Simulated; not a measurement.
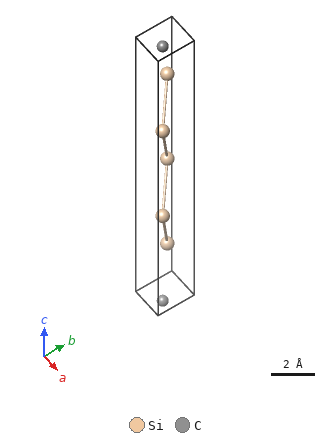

Figure 1. The structure as given in the input (ball-and-stick view of the cell of the calculation, seen at an oblique angle). An atom can appear more than once, as a periodic image.

# What a change does: single-point calculation on Si5C

System: Si5C (P-6m2, 6 atoms in the cell).
Method of the first run: DFT PBE, scalar-relativistic, plane waves, PAW, spin-polarised.

The structure was made by a generator, so it may or may not be a known phase. Text and figures count atoms from 1; the logs count them from 0 in places.

## Input, the first run
```yaml
crystal:
  lattice:
    - [2.77651066, 0.0, 0.0]
    - [-1.38825533, 2.40452877, 0.0]
    - [0.0, 0.0, 13.30012258]
  atoms:
    - { symbol: Si, position: [0.33333333, 0.66666667, 0.83333333] }
    - { symbol: Si, position: [0.33333333, 0.66666667, 0.16666667] }
    - { symbol: Si, position: [0.33333333, 0.66666667, 0.5] }
    - { symbol: Si, position: [0.66666667, 0.33333333, 0.33333333] }
    - { symbol: Si, position: [0.66666667, 0.33333333, 0.66666667] }
    - { symbol: C, position: [0.66666667, 0.33333333, 0.0], spin: 1.0 }
basis:
  ecutwfc: 420
kpoints:
  mp_grid: { grid: [6, 6, 2] }
hamiltonian:
  xc: pbe
scf:
  occupations: { method: gaussian, width: 0.1 }
  lower_state_search: "off"
output:
  forces: true
  stress: true
  eigenvalues: true
  populations: true
magnetization:
  spin_polarized: true
```

Launched with:
```bash
dft run input.yaml --threads 1 --pin off --max-ram 2560MiB --backend cpu --events-out ev --progress --plain --runs-dir out
```

Hardware: 1 thread of Intel Xeon @ 2.50GHz (Skylake/Cascade Lake), 189 GiB of memory available, shared host.

## Output, shortened to warnings, some set-up lines, iterations and results (the first run)
```
WARN: the starting moments were not kept: the SCF closed with an absolute magnetisation of 1.0e-5 μB, where they sum to 1 μB in size (1 site). That is at most 0.1 of that sum. Measured as dr2_m measures the in/out step, that magnetisation stands 5.0e-12 eV from none, at or under the dr2_threshold of 1.0e-7 eV: it is no larger than a step whose dr2_m would equal this threshold. The system may hold …
Basis set: ecut = 420 eV, 1749 PW (Γ), exchange–correlation on 40×40×180 points (8 copies of the dense FFT grid, shifted against one another)
Symmetry: 12 space group operations
k-points: 14 of 72 (time reversal used)
Initial density: superposition of atomic densities (chi_scale 0.1, normalization cell, long waves 88 % of neutral atoms (reshape's long-wave potential 1.88 eV rms, cloud 1.87 Å wide))
[...]
SCF iter   1: F=—  HF=-3422.672323 eV  |F-HF|=—  |Δ(HF+E_count)|=         —  Δρ=2.77e-2 (↑2.77e-2 ↓1.18e-2)  dr2=1.17e1  dr2_m=1.02e-1  M=0.448 μB ∫|m|=0.535 μB  β_m=0.30  …
SCF iter   2: F=—  HF=-3422.316835 eV  |F-HF|=—  |Δ(HF+E_count)|=   3.55e-1  Δρ=1.55e-2 (↑1.55e-2 ↓9.21e-3)  dr2=3.43e0  dr2_m=5.05e-2  M=0.424 μB ∫|m|=0.516 μB  β_m=0.30  …
SCF iter   3: F=—  HF=-3422.305960 eV  |F-HF|=—  |Δ(HF+E_count)|=   1.09e-2  Δρ=1.43e-2 (↑7.26e-3 ↓1.43e-2)  dr2=4.02e0  dr2_m=5.02e-2  M=0.232 μB ∫|m|=0.401 μB  β_m=0.30  …
SCF iter   4: F=—  HF=-3422.379622 eV  |F-HF|=—  |Δ(HF+E_count)|=   7.37e-2  Δρ=1.24e-2 (↑1.24e-2 ↓6.02e-3)  dr2=5.16e0  dr2_m=2.63e-2  M=0.285 μB ∫|m|=0.383 μB  β_m=0.30  …
SCF iter   5: F=—  HF=-3422.198252 eV  |F-HF|=—  |Δ(HF+E_count)|=   1.81e-1  Δρ=6.81e-3 (↑6.81e-3 ↓4.40e-3)  dr2=1.16e-1  dr2_m=2.43e-2  M=0.167 μB ∫|m|=0.320 μB  β_m=0.30  …
[... 15 lines ...]
SCF iter  21: F=-3422.237880 eV  HF=-3422.237880 eV  |F-HF|=1.49e-9  |Δ(HF+E_count)|=   1.09e-7  Δρ=1.80e-6 (↑1.59e-6 ↓1.80e-6)  dr2=5.50e-9  dr2_m=1.86e-9  M=0.000 μB …
SCF iter  22: F=-3422.237880 eV  HF=-3422.237880 eV  |F-HF|=1.72e-8  |Δ(HF+E_count)|=   4.93e-9  Δρ=7.63e-7 (↑7.63e-7 ↓5.06e-7)  dr2=1.78e-8  dr2_m=1.19e-10  M=0.000 μB …
SCF iter  23: F=-3422.237880 eV  HF=-3422.237880 eV  |F-HF|=3.73e-9  |Δ(HF+E_count)|=  1.86e-10  Δρ=3.83e-7 (↑3.83e-7 ↓3.44e-7)  dr2=3.93e-9  dr2_m=6.21e-11  M=0.000 μB …
SCF iter  24: F=-3422.237880 eV  HF=-3422.237880 eV  |F-HF|=4.39e-10  |Δ(HF+E_count)|=  2.27e-11  Δρ=2.00e-7 (↑1.41e-7 ↓2.00e-7)  dr2=4.91e-10  dr2_m=2.01e-11  M=0.000 μB …
SCF 1 converged in 24 iterations: F = -3422.237880 eV  dr2 = 4.91e-10
SCF converged after 24 iterations
Magnetization: 0.0000 μB (12.0000 up, 12.0000 down)
Absolute magnetization: 0.0000 μB (∫|ρ↑−ρ↓|, with the PAW one-centre terms)
Spin contamination: 0.0000 ħ² per cell (⟨S²⟩ above its minimum at these occupations)
Per-site moments (μB) at R_I (Å): [(7.158018672827846e-8, 1.1284247777770593), (7.158018672830578e-8, 1.128424777777059), (1.9182698855992286e-6, 1.1284248222335638), (1.1747545747269547e-6, 1.128424777777059), (1.1747545747152697e-6, 1.1284247777770593), (-6.674363575424732e-8, 1.1284248222335638)]
Free energy (F): -3422.237880 eV
Harris-Foulkes:  -3422.237880 eV  (|F-HF|=4.39e-10)
Internal energy: -3422.227070 eV  (E = F + TS)
E sigma→0 (E₀):  -3422.232475 eV
Entropy (-TS):   -0.010810 eV (-1.802 meV/atom)
Fermi energy:    8.958262 eV
--- Per-component energies (eV) ---
  E_band       = 85.968871
  E_kinetic    = 270.897862
  E_local      = -75.126611  (includes V_loc(G=0)·N_el)
  E_nonlocal   = 154.341092
  E_hartree    = 19.062282
  E_xc         = -321.235968
  E_vxc        = -289.441138  (∫ρ·V_xc dr)
  E_paw        = -2657.142059  (= ΣΔE_a)
  E_vpaw       = -12.826942  (= ΣTr[D̂ρ^β])
  E_aug_tail   = 0.000037  (compensation charges beyond the density's cutoff)
  E_ewald      = -813.023705
  E_smearing   = -0.010810  (= −TS)
  E_closure    = 0.000000  (closes the sum)
  Σ components = -3422.237880   (vs F -3422.237880, Δ=0.00e0)
--- Forces (eV/Å), atoms counted from 1 ---
  atom   1  Si     0.00000000    -0.00000000     1.38673732
  atom   2  Si     0.00000000    -0.00000000    -1.38673732
  atom   3  Si     0.00000000    -0.00000000     0.00000000
  atom   4  Si     0.00000000     0.00000000     0.17991403
  atom   5  Si     0.00000000     0.00000000    -0.17991403
  atom   6  C      0.00000000     0.00000000     0.00000000
  max |Σ_I F_I| component: 2.22e-16 eV/Å
--- Stress (GPa, compression-positive) ---
       -4.785470       0.000000       0.000000
        0.000000      -4.785470       0.000000
        0.000000       0.000000     -16.425058
  P = ⅓ Tr σ = -8.6653 GPa (-86.653 kbar)
--- Löwdin populations: 6 sites ---
  site symbol       q [e]    m [muB]
     0     Si      3.7441     0.0000
     1     Si      3.7441     0.0000
     2     Si      3.9102     0.0000
     3     Si      3.9097     0.0000
     4     Si      3.9097     0.0000
     5      C      4.3135    -0.0000
  spilling = 0.019531 (of n_electrons = 24.000000)
```

For the second run the input was changed thus:
```diff
-    - [2.77651066, 0.0, 0.0]
-    - [-1.38825533, 2.40452877, 0.0]
-    - [0.0, 0.0, 13.30012258]
+    - [2.7712274392, 0.0, 0.0]
+    - [-1.3856137196, 2.3999533621, 0.0]
+    - [0.0, 0.0, 12.0602525983]
-    - { symbol: Si, position: [0.33333333, 0.66666667, 0.83333333] }
-    - { symbol: Si, position: [0.33333333, 0.66666667, 0.16666667] }
-    - { symbol: Si, position: [0.33333333, 0.66666667, 0.5] }
-    - { symbol: Si, position: [0.66666667, 0.33333333, 0.33333333] }
-    - { symbol: Si, position: [0.66666667, 0.33333333, 0.66666667] }
-    - { symbol: C, position: [0.66666667, 0.33333333, 0.0], spin: 1.0 }
+    - { symbol: Si, position: [0.3333333333, 0.6666666667, 0.899644559] }
+    - { symbol: Si, position: [0.3333333333, 0.6666666667, 0.100355441] }
+    - { symbol: Si, position: [0.3333333333, 0.6666666667, 0.5] }
+    - { symbol: Si, position: [0.6666666667, 0.3333333333, 0.3087497425] }
+    - { symbol: Si, position: [0.6666666667, 0.3333333333, 0.6912502575] }
+    - { symbol: C, position: [0.6666666667, 0.3333333333, 0.0], spin: 1.0 }
```

What does this change do to the results?

With the same functional and potentials, the second run lies 596.8 meV per atom lower. The pressure goes from −8.67 to −0.05 GPa. The largest force goes from 1.387 to 0.036 eV/Å. The volume per atom goes from 14.80 to 13.37 Å³. The SCF takes 18 iterations against 24. The plane waves at Γ go from 1749 to 1589.

## Output, shortened to warnings, some set-up lines, iterations and results (the second run)
```
WARN: the starting moments were not kept: the SCF closed with an absolute magnetisation of 5.0e-6 μB, where they sum to 1 μB in size (1 site). That is at most 0.1 of that sum. Measured as dr2_m measures the in/out step, that magnetisation stands 1.8e-12 eV from none, at or under the dr2_threshold of 1.0e-7 eV: it is no larger than a step whose dr2_m would equal this threshold. The system may hold …
Basis set: ecut = 420 eV, 1589 PW (Γ), exchange–correlation on 40×40×162 points (8 copies of the dense FFT grid, shifted against one another)
Symmetry: 12 space group operations
k-points: 14 of 72 (time reversal used)
Initial density: superposition of atomic densities (chi_scale 0.1, normalization cell, long waves 41 % of neutral atoms (reshape's long-wave potential 1.41 eV rms, cloud 1.87 Å wide))
[...]
SCF iter   1: F=—  HF=-3426.775353 eV  |F-HF|=—  |Δ(HF+E_count)|=         —  Δρ=4.20e-2 (↑2.19e-2 ↓4.20e-2)  dr2=7.21e0  dr2_m=2.28e-1  M=0.126 μB ∫|m|=0.230 μB  β_m=0.30  …
SCF iter   2: F=—  HF=-3426.191309 eV  |F-HF|=—  |Δ(HF+E_count)|=   5.84e-1  Δρ=2.72e-2 (↑1.48e-2 ↓2.72e-2)  dr2=3.13e0  dr2_m=1.28e-1  M=0.042 μB ∫|m|=0.161 μB  β_m=0.30  …
SCF iter   3: F=—  HF=-3425.889145 eV  |F-HF|=—  |Δ(HF+E_count)|=   3.02e-1  Δρ=1.36e-2 (↑9.68e-3 ↓1.36e-2)  dr2=2.60e0  dr2_m=6.70e-2  M=0.102 μB ∫|m|=0.145 μB  β_m=0.30  …
SCF iter   4: F=—  HF=-3425.824950 eV  |F-HF|=—  |Δ(HF+E_count)|=   6.42e-2  Δρ=1.02e-2 (↑1.02e-2 ↓7.49e-3)  dr2=5.21e-1  dr2_m=4.05e-2  M=0.020 μB ∫|m|=0.111 μB  β_m=0.30  …
SCF iter   5: F=—  HF=-3425.798593 eV  |F-HF|=—  |Δ(HF+E_count)|=   2.64e-2  Δρ=6.30e-3 (↑6.30e-3 ↓5.42e-3)  dr2=2.29e-2  dr2_m=2.38e-2  M=0.017 μB ∫|m|=0.082 μB  β_m=0.30  …
[... 9 lines ...]
SCF iter  15: F=-3425.818769 eV  HF=-3425.818769 eV  |F-HF|=2.17e-8  |Δ(HF+E_count)|=   6.73e-7  Δρ=4.03e-6 (↑3.92e-6 ↓4.03e-6)  dr2=6.62e-9  dr2_m=1.13e-8  M=0.000 μB …
SCF iter  16: F=-3425.818769 eV  HF=-3425.818769 eV  |F-HF|=8.35e-9  |Δ(HF+E_count)|=   2.27e-8  Δρ=2.21e-6 (↑2.14e-6 ↓2.21e-6)  dr2=1.76e-10  dr2_m=3.44e-9  M=0.000 μB …
SCF iter  17: F=-3425.818769 eV  HF=-3425.818769 eV  |F-HF|=5.91e-11  |Δ(HF+E_count)|=   1.11e-8  Δρ=3.61e-7 (↑3.30e-7 ↓3.61e-7)  dr2=1.45e-10  dr2_m=6.31e-11  M=0.000 μB …
SCF iter  18: F=-3425.818769 eV  HF=-3425.818769 eV  |F-HF|=6.37e-12  |Δ(HF+E_count)|=  1.65e-10  Δρ=1.44e-7 (↑1.44e-7 ↓1.17e-7)  dr2=2.18e-11  dr2_m=1.01e-11  M=-0.000 μB …
SCF 1 converged in 18 iterations: F = -3425.818769 eV  dr2 = 2.18e-11
SCF converged after 18 iterations
Magnetization: -0.0000 μB (12.0000 up, 12.0000 down)
Absolute magnetization: 0.0000 μB (∫|ρ↑−ρ↓|, with the PAW one-centre terms)
Spin contamination: 0.0000 ħ² per cell (⟨S²⟩ above its minimum at these occupations)
Per-site moments (μB) at R_I (Å): [(2.483780514825681e-7, 0.827548980063749), (2.4837805149876484e-7, 0.8275489800637488), (-1.0544381300917879e-7, 1.1431313186910304), (-4.748542624464142e-7, 1.1431313186910304), (-4.748542624740834e-7, 1.1431313186910304), (-1.7584247320197654e-8, …
Free energy (F): -3425.818769 eV
Harris-Foulkes:  -3425.818769 eV  (|F-HF|=6.37e-12)
Internal energy: -3425.815795 eV  (E = F + TS)
E sigma→0 (E₀):  -3425.817282 eV
Entropy (-TS):   -0.002974 eV (-0.496 meV/atom)
Fermi energy:    10.389330 eV
--- Per-component energies (eV) ---
  E_band       = 103.464286
  E_kinetic    = 297.406350
  E_local      = -354.674928  (includes V_loc(G=0)·N_el)
  E_nonlocal   = 152.611486
  E_hartree    = 161.666142
  E_xc         = -328.467085
  E_vxc        = -299.285125  (∫ρ·V_xc dr)
  E_paw        = -2659.762641  (= ΣΔE_a)
  E_vpaw       = -15.925815  (= ΣTr[D̂ρ^β])
  E_aug_tail   = 0.000044  (compensation charges beyond the density's cutoff)
  E_ewald      = -694.595164
  E_smearing   = -0.002974  (= −TS)
  E_closure    = 0.000000  (closes the sum)
  Σ components = -3425.818769   (vs F -3425.818769, Δ=0.00e0)
--- Forces (eV/Å), atoms counted from 1 ---
  atom   1  Si    -0.00000000    -0.00000000    -0.03634954
  atom   2  Si    -0.00000000    -0.00000000     0.03634954
  atom   3  Si    -0.00000000    -0.00000000     0.00000000
  atom   4  Si     0.00000000     0.00000000    -0.00090792
  atom   5  Si    -0.00000000     0.00000000     0.00090792
  atom   6  C      0.00000000     0.00000000     0.00000000
  max |Σ_I F_I| component: 4.44e-16 eV/Å
--- Stress (GPa, compression-positive) ---
        0.109293       0.000000       0.000000
       -0.000000       0.109293       0.000000
        0.000000       0.000000      -0.363643
  P = ⅓ Tr σ = -0.0484 GPa (-0.484 kbar)
--- Löwdin populations: 6 sites ---
  site symbol       q [e]    m [muB]
     0     Si      3.4305     0.0000
     1     Si      3.4305     0.0000
     2     Si      3.9124    -0.0000
     3     Si      3.9195    -0.0000
     4     Si      3.9195    -0.0000
     5      C      4.9054     0.0000
  spilling = 0.020092 (of n_electrons = 24.000000)
```

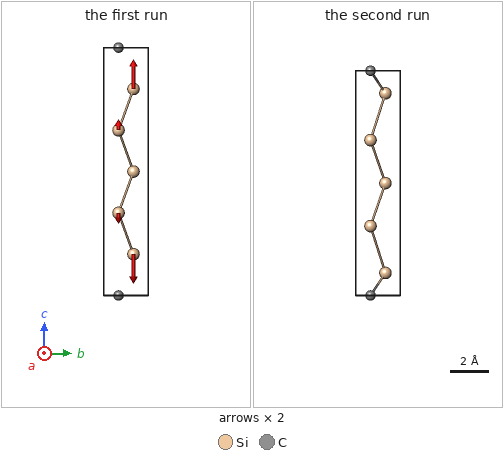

Figure 2. The two input geometries at one scale (ball-and-stick view of the cell of the calculation, along the a axis). The red arrows on the first give the shifts of the atoms relative to the cell, magnified 2 times. The largest moves relative to the cell, 0.80 Å, are those of Si atoms. C stays in place. Cell: a = b 2.777 → 2.771 Å (−0.2 %), c 13.300 → 12.060 Å (−9.3 %). Volume −9.7 %. Among the contacts that change: Si–Si 4.433 → 2.421 Å, C–Si 2.736 → 2.006 Å, Si–Si 2.736 → 2.979 Å, Si–Si 2.736 → 2.807 Å.

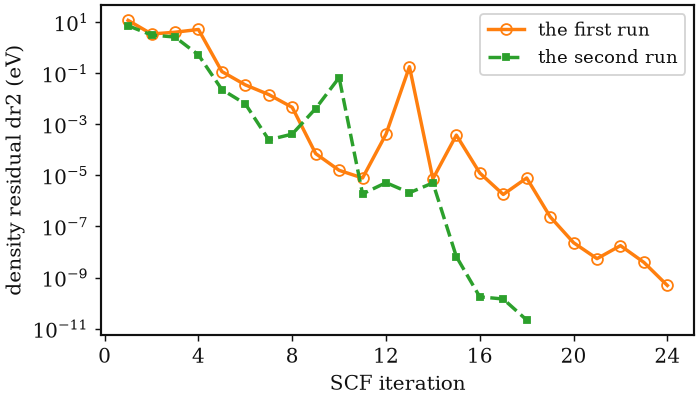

Figure 3. Convergence of the two runs: density residual dr2 against the SCF iteration. The first run takes 24 iterations in all, and the second run takes 18.

## The two runs side by side

```tsv
quantity	the first run	the second run
outcome	converged	converged
free energy per atom (eV)	−570.3730	−570.9698
energy per atom, smearing taken to zero (eV)	−570.3721	−570.9695
gap on the mesh (eV)	0.00	0.00
net moment of the cell (μB)	0.00	0.00
absolute moment of the cell (μB)	0.00	0.00
pressure (GPa)	−8.67	−0.05
volume per atom (Å³)	14.80	13.37
largest force (eV/Å)	1.387	0.036
SCF iterations	24	18
irreducible k-points	14	14
plane waves at Γ	1749	1589
wall time (shared host)	20 s	16 s
```

For both runs: Warnings: starting moments were lost or changed.
